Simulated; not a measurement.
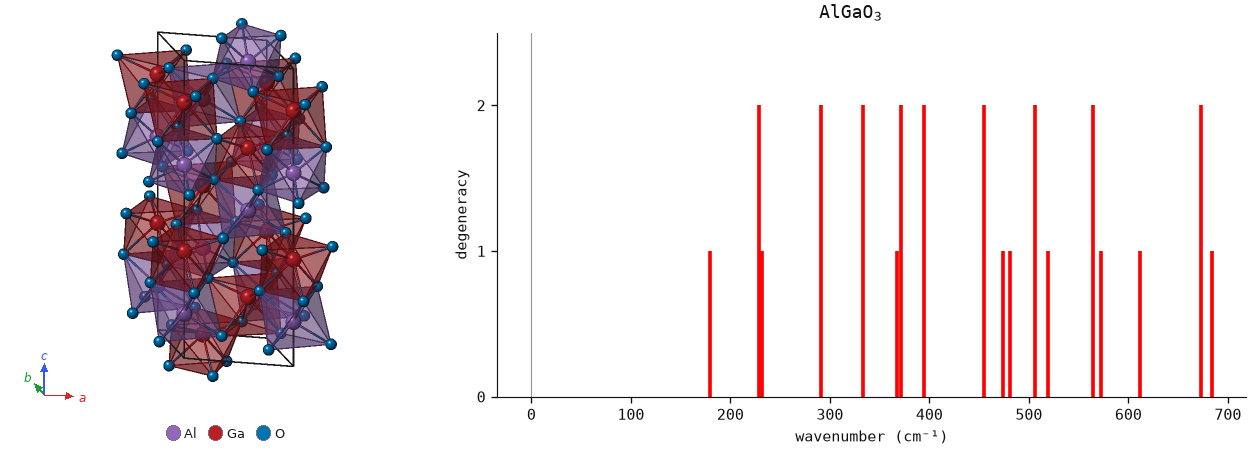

The plot gives the computed zone-centre optical phonon frequencies (the three acoustic modes are left out) for AlGaO₃, space group R3c (No. 161) (cell built by us, not taken from a database). The conventional cell is drawn beside the plot.

Starting cell:
```
Al Ga O
1.0
     2.46675    1.42418    4.44539
    -2.46675    1.42418    4.44539
     0.00000   -2.84835    4.44539
Al Ga O
2 2 6
Direct
  0.35052 0.35052 0.35052
  0.85052 0.85052 0.85052
  0.14115 0.14115 0.14115
  0.64115 0.64115 0.64115
  0.23345 0.56649 0.95838
  0.56649 0.95838 0.23345
  0.95838 0.23345 0.56649
  0.73345 0.45838 0.06649
  0.45838 0.06649 0.73345
  0.06649 0.73345 0.45838
```

Calculation: harmonic phonon frequencies at the zone centre with atoms at rest in the given cell, without the long-range term of polar modes, the three translations left out, imaginary frequencies are negative; plane waves with PAW datasets, Γ-centred k mesh. Level: PBE, no spin polarisation.

```
      setting            value
  wave cutoff           420 eV
       k mesh            6×6×6
  occupations            fixed
     pressure            0 GPa
phonon method  linear response
```

Q: Is the structure dynamically stable by these modes?

A: No frequency is imaginary, so the structure is stable to these displacements (zone-boundary modes weren't tested here).

Q: Where does the highest mode lie?

A: The highest mode lies at 684.3 cm⁻¹ (without the field of polar modes).

Time and hardware: the PBE phonon run behind this took 11 min on one thread of Intel Xeon Platinum 8259CL (Skylake/Cascade Lake), with a peak memory of 1.9 GiB. Command: `dft run input.yaml --threads 1 --pin off --max-ram 2560MiB --backend cpu --events-out ev --progress --plain --runs-dir out`. The host was shared, so the time is rough. The program was a development build.
